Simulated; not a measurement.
**Geometry relaxation of NaH**

- system: NaH (F-43m, 2 atoms in the cell)
- method: DFT, PBEsol, plane waves, PAW, no spin polarisation

The structure was built on a prototype by a generator. The geometry comes from this level: PBE. Figures and captions count atoms from 1; the log counts them from 0 in places.

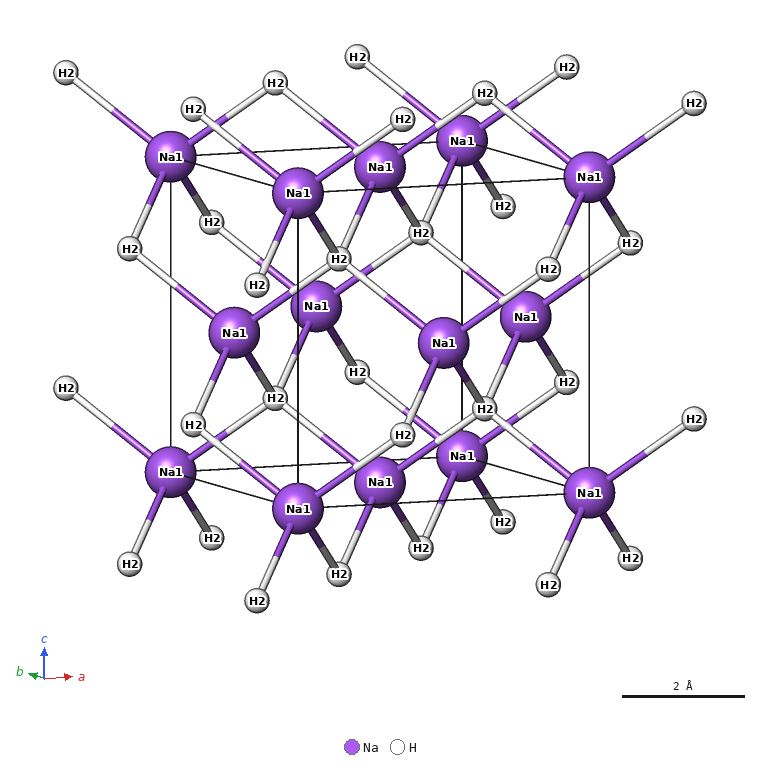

Figure 1. The input geometry (ball-and-stick view of the cell 4 times as large as that of the calculation, set on its symmetry axes, seen slightly off an axis; neighbours outside the cell are drawn fainter; atoms are numbered from 1 in the order of the input). An atom can appear more than once, as a periodic image.

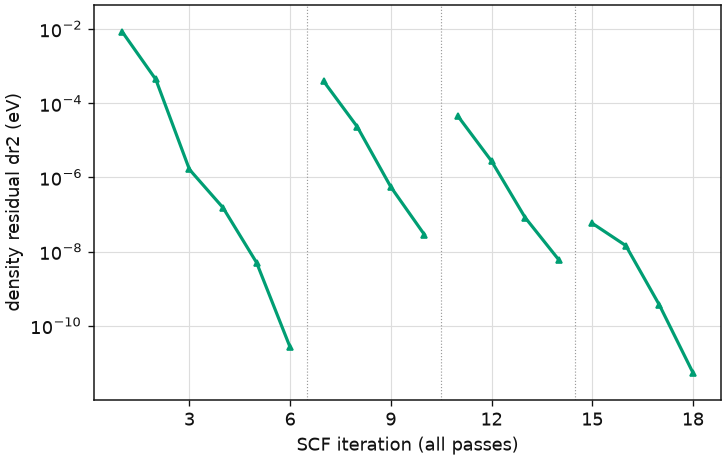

Figure 2. Convergence of the self-consistent field: density residual dr2 against the SCF iteration. The dotted lines part the SCF passes of the relaxation: geometry steps, rejected trials and re-solves on a re-selected basis. The passes take 6, 4, 4 and 4 iterations.

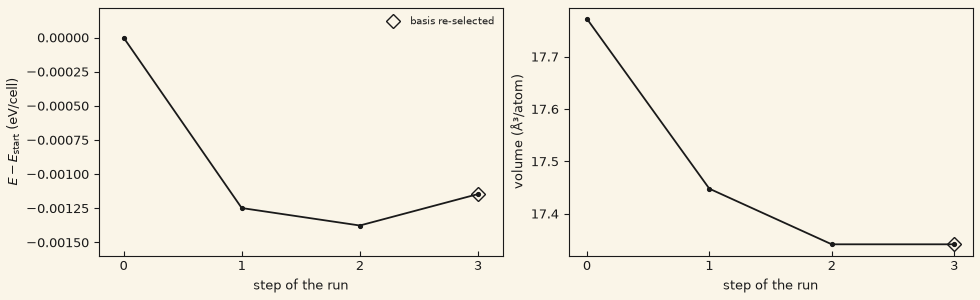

Figure 3. Progress of the relaxation, step by step (the first geometry is step 0 here and step 1 in the log).

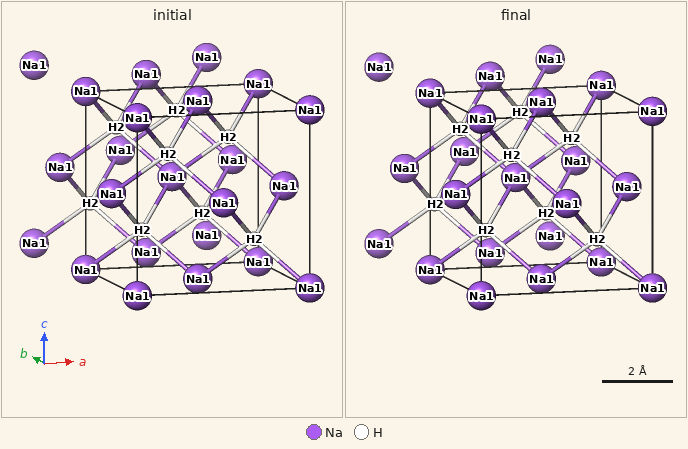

Figure 4. Before (left) and after (right) the relaxation, at one scale (ball-and-stick view of the cell 4 times as large as that of the calculation, set on its symmetry axes, repeated 1 × 2 × 1, seen slightly off an axis). After 2 geometry steps the energy has fallen by 1.4 meV per cell of the calculation. All forces vanish by symmetry, so only the cell relaxes. Pressure: −0.42 GPa at the start and 0.00 GPa at the end. No atom moves by more than 0.005 Å relative to the cell. The drawn cell changes as follows: a = b = c 5.219 → 5.177 Å (−0.8 %); the volume changes by −2.4 %. Among the contacts that change: Na1–H2 2.260 → 2.242 Å. The space group stays F-43m (No. 216). A last SCF at the same geometry on a re-selected plane-wave basis shifts the energy by +0.2 meV per cell of the calculation. (Atoms are counted from 1 in the order of the input.)

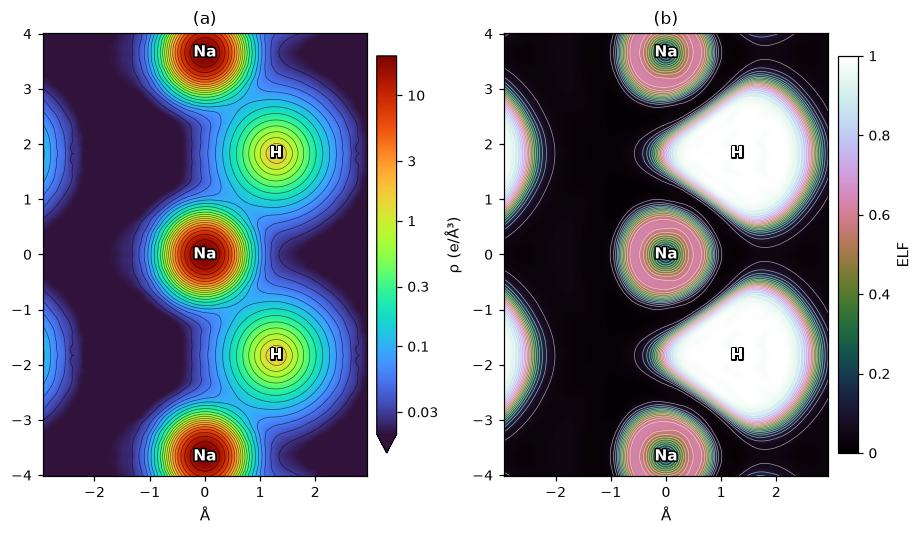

Figure 5. (a) valence electron density; (b) ELF on the (101) plane of the conventional cell. Atoms in the plane: Na and H. Na–H (2.24 Å): ρ is about 0.11 e/Å³ halfway; the ELF climbs to about 1 towards the hydrogen, as it does in any bond to H. Away from the nuclei the density in this plane falls to 0.008 e/Å³ at its lowest. The strong features right at Na lie inside the PAW spheres (semicore, d or f shells) and say nothing about bonding. Core electrons are frozen (PAW), so the fields are smoothed inside the atomic spheres.

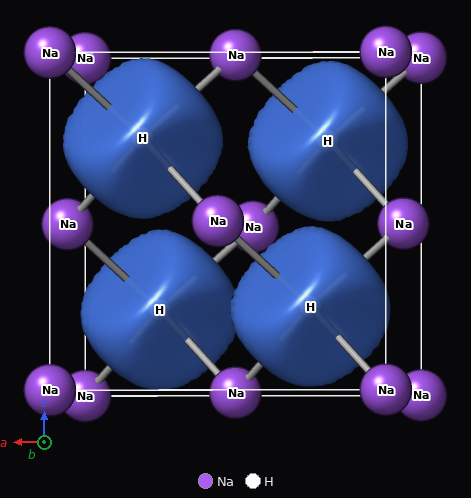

Figure 6. Isosurface of the ELF at 0.8 (blue), seen at an oblique angle. Core shells and regions of very low density are left out. Sticks mark near contacts. The outline is the cell set on symmetry axes. Along the contacts the grid gives the following. Na–H (2.24 Å): the ELF climbs to about 1 towards the hydrogen.

The input and output of the run follow.

## Input
```yaml
crystal:
  lattice:
    - [0.0, 2.6096546508, 2.6096546508]
    - [2.6096546508, 0.0, 2.6096546508]
    - [2.6096546508, 2.6096546508, 0.0]
  atoms:
    - { symbol: Na, position: [0.0, 0.0, 0.0] }
    - { symbol: H, position: [0.25, 0.25, 0.25] }
kpoints:
  mp_grid: { grid: [8, 8, 8] }
hamiltonian:
  xc: pbesol
scf:
  occupations: { method: fermi_dirac, width: 0.02 }
relax:
  f_tol: 0.005
  cell: {}
output:
  write_density: true
  write_potential: true
  elf: true
  volumetric_format: npy
```

Launched with:
```bash
dft run input.yaml --threads 2 --pin off --max-ram 2211MiB --backend cpu --events-out ev --progress --plain --runs-dir out
```

## The program's output
```
Engine: dft, aarch64-unknown-linux-gnu
Pseudopotentials: kind: paw
Pseudopotential: Na, paw, valence charge 9, recommended cutoff 420 eV (normal), Na.paw
Pseudopotential: H, paw, valence charge 1, recommended cutoff 420 eV (normal), H.paw
Functional definition: PBEsol
  exchange = pbesol_x
  correlation = pbesol_c
Crystal: 2 atoms, lattice volume = 35.545 Å³
Basis set: ecut = 420 eV, 725 PW (Γ), exchange–correlation on 50×50×50 points (8 copies of the dense FFT grid, shifted against one another)
Bands: 9, of which v1, the nominal top of the filled ones, is band 5 counted from 1 (4 counted from 0)
Symmetry: 24 space group operations
Space group: F-43m (ITA 216), of the structure as read, at distance tolerance 3.3e-5 Å
k-points: 29 of 512 (time reversal used)
Non-local potential: Na, projectors of the file, l = 0: 3, l = 1: 2, l = 2: 1
Non-local potential: H, projectors of the file, l = 0: 2, l = 1: 1
PAW form: soft (Blöchl's): semilocal exchange-correlation on the pseudo side does not see the compensation charge
PAW frozen core: Na, regenerated for the run's functional, and the local potential with it (the file was generated under x = pbe(κ = 0.804, μ = 0.2195149727645171), c = pbe(β = 0.06672455060314922))
PAW one-centre angular grid: Na, 110 points (default); XC on 64 Gauss nodes
PAW one-centre angular grid: H, 110 points (default); XC on 64 Gauss nodes
Initial density: superposition of atomic densities (neutral atoms: chi_scale 0, normalization atom), corrected by the library's trained network
Initial wavefunctions: pseudopotential atomic-orbital guess
Functional: x = pbesol(κ = 0.804, μ = 0.12345679012345678), c = pbesol(β = 0.046)
SCF iter   1: F=—  HF=-1491.783138 eV  |F-HF|=—  |Δ(HF+E_count)|=         —  Δρ=5.18e-3  dr2=8.42e-3  ethr=1.77e-3  ⟨swp⟩=5.9  Hψ=1728  notcnv=0
preconditioner: auto → none  [insulator: Δε(μ)=3.309 eV  Ē_g=9.731 eV  σ=0.020 eV  W_gap=1.00  n_scr=8 (ndim 8)  ℏωp=8.8 eV  f_vac=0.093  D(μ)=0.00/eV (n_scr^D=0)  ε∞_Penn≈1.8]
SCF iter   2: F=—  HF=-1491.780106 eV  |F-HF|=—  |Δ(HF+E_count)|=   3.03e-3  Δρ=1.25e-3  dr2=4.38e-4  ethr=8.42e-5  ⟨swp⟩=2.0  Hψ=609  notcnv=0
SCF iter   3: F=—  HF=-1491.780007 eV  |F-HF|=—  |Δ(HF+E_count)|=   9.86e-5  Δρ=1.06e-4  dr2=1.65e-6  ethr=4.38e-6  ⟨swp⟩=2.6  Hψ=341  notcnv=0
SCF iter   4: F=—  HF=-1491.779979 eV  |F-HF|=—  |Δ(HF+E_count)|=   2.82e-5  Δρ=3.01e-5  dr2=1.54e-7  ethr=1.65e-8  ⟨swp⟩=2.0  Hψ=382  notcnv=0
iter 5 did not close the SCF: its close was put off for the readings that it lacked (scf_convergence_deferred on its scf_iter line)
SCF iter   5: F=-1491.779980 eV  HF=-1491.779980 eV  |F-HF|=2.79e-9  |Δ(HF+E_count)|=   1.10e-6  Δρ=5.72e-6  dr2=5.10e-9  ethr=1.54e-9  ⟨swp⟩=2.6  Hψ=344  notcnv=0
SCF iter   6: F=-1491.779980 eV  HF=-1491.779980 eV  |F-HF|=9.07e-11  |Δ(HF+E_count)|=   6.60e-9  Δρ=3.05e-7  dr2=2.66e-11  ethr=5.10e-11  ⟨swp⟩=4.1  Hψ=1205  notcnv=0
SCF 1 converged in 6 iterations: F = -1491.779980 eV  dr2 = 2.66e-11
  greatest PAW one-centre occupation: 0.999 electrons in one spin orbital (limit 2), on the Na atom at site 0 (counted from 0), in its partial waves of l = 0
relax step   1: F+E_penalty+E_count = -1491.77998035 eV  Δ(F+E_penalty+E_count) = +0.000e0 eV  max|allowed force component| = 3.473e-17 eV/Å  Δτ_max = 0.0000 Å  P = -0.416 GPa  Ω = 35.545 Å³  (6 SCF iters, dr2 threshold 1.00e-7 eV, accepted)
Crystal: 2 atoms, lattice volume = 34.896 Å³
Basis set: ecut = 420 eV, 701 PW (Γ), exchange–correlation on 50×50×50 points (8 copies of the dense FFT grid, shifted against one another)
Initial density: handed on by an earlier stage of this run
Initial wavefunctions: those handed on with the density
iter 1 solved again at ethr=3.91e-6 eV; its pass at ethr=3.10e-3 eV (dr2=3.91e-4 eV) is discarded
SCF iter   1: F=—  HF=-1491.781374 eV  |F-HF|=—  |Δ(HF+E_count)|=         —  Δρ=9.33e-4  dr2=3.91e-4  ethr=3.91e-6  ⟨swp⟩=1.9  Hψ=2275  notcnv=0
preconditioner: auto → none  [insulator: Δε(μ)=3.418 eV  Ē_g=9.897 eV  σ=0.020 eV  W_gap=1.00  n_scr=8 (ndim 8)  ℏωp=8.9 eV  f_vac=0.055  D(μ)=0.00/eV (n_scr^D=0)  ε∞_Penn≈1.8]
SCF iter   2: F=—  HF=-1491.781267 eV  |F-HF|=—  |Δ(HF+E_count)|=   1.08e-4  Δρ=1.97e-4  dr2=2.33e-5  ethr=3.91e-6  ⟨swp⟩=1.9  Hψ=286  notcnv=0
SCF iter   3: F=—  HF=-1491.781227 eV  |F-HF|=—  |Δ(HF+E_count)|=   3.94e-5  Δρ=4.51e-5  dr2=5.57e-7  ethr=2.33e-7  ⟨swp⟩=2.0  Hψ=290  notcnv=0
SCF iter   4: F=-1491.781228 eV  HF=-1491.781228 eV  |F-HF|=2.83e-8  |Δ(HF+E_count)|=   8.68e-7  Δρ=9.90e-6  dr2=2.89e-8  ethr=2.00e-9  ⟨swp⟩=7.8  Hψ=1199  notcnv=0
SCF 2 converged in 4 iterations: F = -1491.781228 eV  dr2 = 2.89e-8
  Residual-converged pass: ⟨swp⟩=1.1  Hψ=379  notcnv=0  max |occ|·‖R‖ = 7.1e-9 eV (tolerance 1.0e-8 eV)  dr2=2.89e-8  dr2_onsite=8.16e-9  max |Δocc| = 0.0e0
relax step   2: F+E_penalty+E_count = -1491.78122795 eV  Δ(F+E_penalty+E_count) = -1.248e-3 eV  max|allowed force component| = 3.128e-17 eV/Å  Δτ_max = 0.0000 Å  P = -0.105 GPa  Ω = 34.896 Å³  energy of the carried Pulay correction = +1.833e-4 eV  (4 SCF iters, dr2 threshold 2.00e-7 eV, accepted)
Crystal: 2 atoms, lattice volume = 34.683 Å³
Basis set: ecut = 420 eV, 645 PW (Γ), exchange–correlation on 50×50×50 points (8 copies of the dense FFT grid, shifted against one another)
iter 1 solved again at ethr=4.51e-7 eV; its pass at ethr=3.10e-3 eV (dr2=4.51e-5 eV) is discarded
SCF iter   1: F=—  HF=-1491.781404 eV  |F-HF|=—  |Δ(HF+E_count)|=         —  Δρ=3.14e-4  dr2=4.50e-5  ethr=4.51e-7  ⟨swp⟩=2.0  Hψ=2188  notcnv=0
preconditioner: auto → none  [insulator: Δε(μ)=3.411 eV  Ē_g=9.922 eV  σ=0.020 eV  W_gap=1.00  n_scr=8 (ndim 8)  ℏωp=8.9 eV  f_vac=0.061  D(μ)=0.00/eV (n_scr^D=0)  ε∞_Penn≈1.8]
SCF iter   2: F=—  HF=-1491.781355 eV  |F-HF|=—  |Δ(HF+E_count)|=   4.87e-5  Δρ=6.69e-5  dr2=2.77e-6  ethr=4.50e-7  ⟨swp⟩=2.0  Hψ=289  notcnv=0
SCF iter   3: F=—  HF=-1491.781356 eV  |F-HF|=—  |Δ(HF+E_count)|=   7.69e-7  Δρ=1.74e-5  dr2=8.35e-8  ethr=2.77e-8  ⟨swp⟩=2.0  Hψ=290  notcnv=0
SCF iter   4: F=-1491.781356 eV  HF=-1491.781356 eV  |F-HF|=5.19e-9  |Δ(HF+E_count)|=   1.19e-7  Δρ=4.91e-6  dr2=6.11e-9  ethr=2.73e-10  ⟨swp⟩=7.0  Hψ=1107  notcnv=0
SCF 3 converged in 4 iterations: F = -1491.781356 eV  dr2 = 6.11e-9
relax step   3: F+E_penalty+E_count = -1491.78135637 eV  Δ(F+E_penalty+E_count) = -1.284e-4 eV  max|allowed force component| = 2.664e-17 eV/Å  Δτ_max = 0.0000 Å  P = +0.003 GPa  Ω = 34.683 Å³  energy of the carried Pulay correction = +2.441e-4 eV  (4 SCF iters, dr2 threshold 2.73e-8 eV, accepted)
Initial wavefunctions: pseudopotential atomic-orbital guess (no wavefunctions were taken with the density)
iter 1 solved again at ethr=7.20e-8 eV; its pass at ethr=3.10e-3 eV (dr2=7.20e-6 eV) is discarded
SCF iter   1: F=—  HF=-1491.781163 eV  |F-HF|=—  |Δ(HF+E_count)|=         —  Δρ=3.87e-5  dr2=5.83e-8  ethr=7.20e-8  ⟨swp⟩=3.0  Hψ=2465  notcnv=0
preconditioner: auto → none  [insulator: Δε(μ)=3.406 eV  Ē_g=9.918 eV  σ=0.020 eV  W_gap=1.00  n_scr=8 (ndim 8)  ℏωp=8.9 eV  f_vac=0.063  D(μ)=0.00/eV (n_scr^D=0)  ε∞_Penn≈1.8]
SCF iter   2: F=—  HF=-1491.781126 eV  |F-HF|=—  |Δ(HF+E_count)|=   3.70e-5  Δρ=1.96e-5  dr2=1.46e-8  ethr=5.83e-10  ⟨swp⟩=2.0  Hψ=406  notcnv=0
SCF iter   3: F=—  HF=-1491.781126 eV  |F-HF|=—  |Δ(HF+E_count)|=   1.33e-7  Δρ=1.41e-6  dr2=3.67e-10  ethr=1.46e-10  ⟨swp⟩=2.0  Hψ=290  notcnv=0
SCF iter   4: F=-1491.781126 eV  HF=-1491.781126 eV  |F-HF|=5.28e-11  |Δ(HF+E_count)|=  5.96e-10  Δρ=3.35e-7  dr2=5.49e-12  ethr=1.00e-12  ⟨swp⟩=3.9  Hψ=983  notcnv=0
SCF 4 converged in 4 iterations: F = -1491.781126 eV  dr2 = 5.49e-12
relax step   4: F+E_penalty+E_count = -1491.78112616 eV  Δ(F+E_penalty+E_count) = +2.302e-4 eV  max|allowed force component| = 2.780e-17 eV/Å  Δτ_max = 0.0000 Å  P = -0.001 GPa  Ω = 34.683 Å³  stress off target by 1.25e-3 GPa  SCF on the basis re-selected at this cell (its energy is not comparable with the rows above)  (4 SCF iters)
basis re-selected at this cell: Δ(F+E_penalty+E_count) = +2.302e-4 eV, ΔP = -0.005 GPa vs the last step (what re-selecting the basis moved, of the pressure what is left beyond the Pulay correction that the steps carried, after the strain that the cell walked since its last selection, with what the two solves' SCF thresholds leave and, on support functions, any second-order correction that the steps lacked; it is no measure of the basis error at this ecutwfc). This SCF's stress stands 1.25e-3 GPa from its target on what of the cell is left free (relax.cell.stress_tol is 5.00e-2 GPa) and its largest allowed force component is 2.78e-17 eV/Å (relax.f_tol is 5.00e-3 eV/Å): within both
SCF converged after 4 iterations
Free energy (F): -1491.781126 eV
Harris-Foulkes:  -1491.781126 eV  (|F-HF|=5.28e-11)
Internal energy: -1491.781126 eV  (E = F + TS)
E sigma→0 (E₀):  -1491.781126 eV
Fermi energy:    1.436606 eV
--- Per-component energies (eV) ---
  E_band       = -235.665994
  E_kinetic    = 133.692327
  E_local      = -1411.736008  (includes V_loc(G=0)·N_el)
  E_nonlocal   = 117.310986
  E_hartree    = 512.637843
  E_xc         = -46.979311
  E_vxc        = -60.826828  (∫ρ·V_xc dr)
  E_paw        = -253.803609  (= ΣΔE_a)
  E_vpaw       = -39.380835  (= ΣTr[D̂ρ^β])
  E_aug_tail   = -0.001304  (compensation charges beyond the density's cutoff)
  E_ewald      = -542.956745
  E_core_change = 0.054694  (= ΣΔE_core)
  E_smearing   = -0.000000  (= −TS)
  E_closure    = -0.000000  (closes the sum)
  Σ components = -1491.781126   (vs F -1491.781126, Δ=0.00e0)
--- Forces (eV/Å), atoms counted from 1 ---
  atom   1  Na    -0.00000000     0.00000000     0.00000000
  atom   2  H      0.00000000    -0.00000000    -0.00000000
  max |Σ_I F_I| component: 5.54e-17 eV/Å
--- Stress (GPa, compression-positive) ---
       -0.001251       0.000000       0.000000
        0.000000      -0.001251      -0.000000
        0.000000       0.000000      -0.001251
  P = ⅓ Tr σ = -0.0013 GPa (-0.013 kbar)
--- Band table (eV; the first three rows and the last of 29) ---
  k-point 0: bands = ["-50.1007", "-22.1675", "-22.1675", "-22.1675", "-3.2233", "7.9175", "12.9754", "12.9754", "12.9754"]
  k-point 1: bands = ["-50.1003", "-22.1750", "-22.1685", "-22.1685", "-3.0010", "7.2172", "12.1794", "12.7193", "12.7193"]
  k-point 2: bands = ["-50.0994", "-22.1930", "-22.1708", "-22.1708", "-2.3743", "5.6090", "11.1357", "12.3695", "12.3695"]
  k-point 28: bands = ["-50.0971", "-22.2032", "-22.1980", "-22.1854", "-0.2729", "5.4029", "5.6062", "6.9533", "13.7806"]
--- Relaxed structure (3 steps of the walk, 3 accepted, 1 SCFs on fresh bases) ---
  F+E_penalty+E_count = -1491.78112616 eV   max|allowed force component| = 2.780e-17 eV/Å   (the final SCF, on the basis selected at the relaxed cell)
  cell:  # Å, volume = 34.6831 Å³
    - [3.518991310218517e-33, 2.5883869158665616, 2.5883869158665616]
    - [2.5883869158665616, 2.143240861336708e-33, 2.5883869158665616]
    - [2.5883869158665616, 2.5883869158665616, -4.5858348296060325e-34]
  atoms:
    - { symbol: Na, position: [1.0947027352062225e-33, -9.96302489344989e-34, -1.660504148908315e-33] }
    - { symbol: H, position: [0.25, 0.25, 0.25] }
```

## File rho_z.tsv
```
# z_ang	rho[e/angstrom^3]
# format = dft-planar-average/11
# lattice	0.000000000	2.588386916	2.588386916
# lattice	2.588386916	0.000000000	2.588386916
# lattice	2.588386916	2.588386916	-0.000000000
# sites	2
# site	11	-0.000000000	-0.000000000	0.000000000
# site	1	1.294193458	1.294193458	1.294193458
0.000000	1.013368e0
0.146421	9.461210e-1
0.292843	7.556945e-1
0.439264	5.184105e-1
0.585685	3.210679e-1
0.732106	2.101159e-1
0.878528	1.657457e-1
1.024949	1.421300e-1
1.171370	1.189044e-1
1.317791	9.762634e-2
1.464213	7.963073e-2
1.610634	6.461391e-2
1.757055	5.273251e-2
1.903477	4.333138e-2
2.049898	3.613916e-2
2.196319	3.130910e-2
2.342740	2.888415e-2
2.489162	3.033944e-2
2.635583	3.818478e-2
2.782004	5.780690e-2
2.928426	1.119557e-1
3.074847	2.409231e-1
3.221268	4.588568e-1
3.367689	7.169749e-1
3.514111	9.272605e-1
```

## Trajectory as extended XYZ (Å, eV, eV/Å), 4 frames, from step=1 to step=4
```
2
Lattice="0.0000 2.6097 2.6097 2.6097 0.0000 2.6097 2.6097 2.6097 0.0000" Properties=species:S:1:pos:R:3:forces:R:3 step=1 energy=-1491.77998 pressure_GPa=-0.42
Na    0.0000    0.0000    0.0000    0.0000   0.0000   0.0000
H     1.3048    1.3048    1.3048    0.0000   0.0000   0.0000
2
Lattice="0.0000 2.5937 2.5937 2.5937 0.0000 2.5937 2.5937 2.5937 0.0000" Properties=species:S:1:pos:R:3:forces:R:3 step=2 energy=-1491.78123 pressure_GPa=-0.10
Na    0.0000    0.0000    0.0000    0.0000   0.0000   0.0000
H     1.2968    1.2968    1.2968    0.0000   0.0000   0.0000
2
Lattice="0.0000 2.5884 2.5884 2.5884 0.0000 2.5884 2.5884 2.5884 0.0000" Properties=species:S:1:pos:R:3:forces:R:3 step=3 energy=-1491.78136 pressure_GPa=0.00
Na    0.0000    0.0000    0.0000    0.0000   0.0000   0.0000
H     1.2942    1.2942    1.2942    0.0000   0.0000   0.0000
2
Lattice="0.0000 2.5884 2.5884 2.5884 0.0000 2.5884 2.5884 2.5884 0.0000" Properties=species:S:1:pos:R:3:forces:R:3 step=4 energy=-1491.78113 pressure_GPa=-0.00
Na    0.0000    0.0000    0.0000    0.0000   0.0000   0.0000
H     1.2942    1.2942    1.2942    0.0000   0.0000   0.0000
```

## Results in brief

```tsv
quantity	value
outcome	converged
space group (tolerance 0.01 Å)	F-43m (216)
electrons treated	10
free energy	−1491.7811 eV
Fermi energy	1.437 eV
gap on the k-point mesh	3.41 eV
pressure	0.00 GPa
final volume	34.68 Å³
largest force (length of the vector) at the end	under 0.001 eV/Å
final cell	a = 3.661 Å, b = 3.661 Å, c = 3.661 Å, α = 60.00°, β = 60.00°, γ = 60.00°
hardware	2 threads of Arm Neoverse V1, 24 GiB of memory available, shared host
wall time	2.2 s (CPU time 4.1 s)
peak memory	0.28 GiB
```
